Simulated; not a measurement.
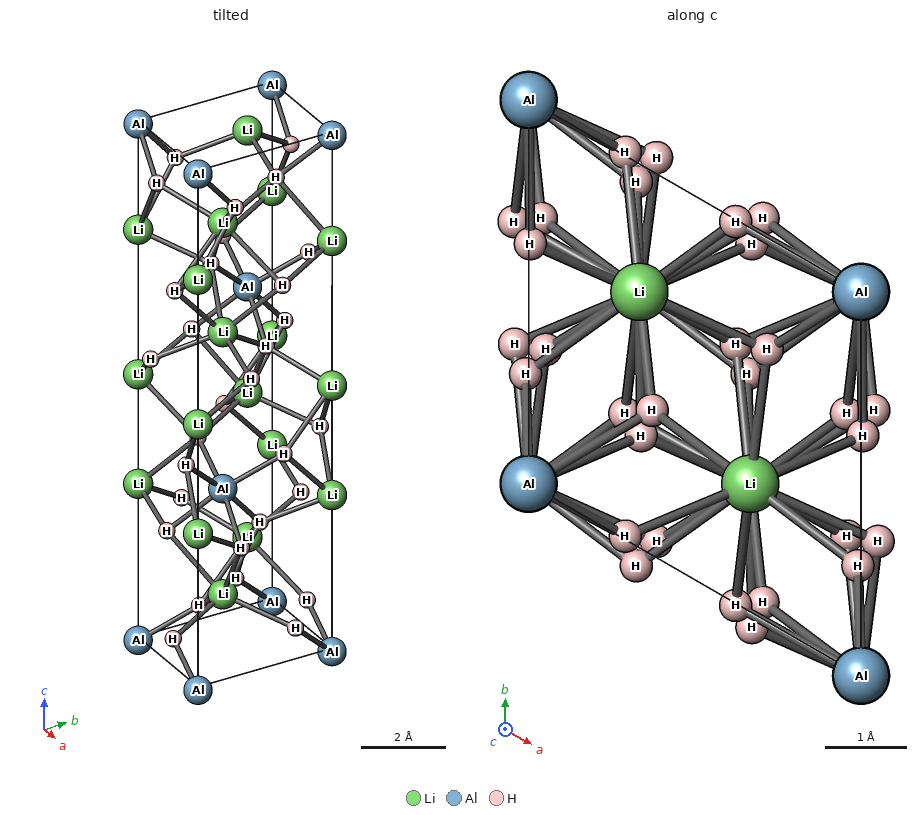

Shown here is a ball-and-stick view of the crystal, taken slightly off an axis and along the c axis. The edges of the conventional unit cell are marked.

Li₃AlH₆, space group R3 (No. 146), a = 4.778 Å, b = 4.778 Å, c = 12.883 Å, α = 90.00°, β = 90.00°, γ = 120.00°. It goes back to a structure type filled with these elements by a generator (whether the compound takes this form wasn't checked). Earlier steps of the study may have refined or changed the cell and positions. A calculation with the program used it as input.

This one geometry was computed with an electronic-structure code (DFT, plane waves, PAW) at three levels of theory: PBE, LDA and r2SCAN.

Question: Which level gives the highest pressure at this volume, and what does that say about its equilibrium volume?

Answer: Highest: PBE (0.0 GPa), which points to the largest equilibrium volume. Lowest, with the smallest volume: LDA (-2.5 GPa). Levels within 0.5 GPa of each other can't be told apart.

Question: How does the band gap change with the level of theory?

Answer: LDA: a gap of 3.47 eV, indirect; PBE: a gap of 3.82 eV, indirect; r2SCAN: a gap of 4.41 eV, indirect.

Question: Collect the results in a table.

Answer:
| level | cutoff (eV) | k-mesh of the run's cell | gap (eV) | pressure (GPa) |
| --- | --- | --- | --- | --- |
| PBE | 420 | 6×6×6 | 3.82 | 0.0 |
| LDA | 420 | 6×6×6 | 3.47 | -2.5 |
| r2SCAN | 500 | 6×6×6 | 4.41 | -0.8 |

Gaps are taken on the k-mesh, the band path or extra points of each run.

Wall time of the runs with 10 atoms in the input: LDA single point, 3.4 min; PBE single point, 3.4 min; r2SCAN single point, 4.8 min. They ran on one thread of Arm Neoverse N1. Launch command: `dft run input.yaml --threads 1 --pin off --max-ram 2048MiB --backend cpu --events-out ev --progress --plain --runs-dir out`. This isn't a like-for-like benchmark. The hosts were shared with other jobs. The program was a development build.
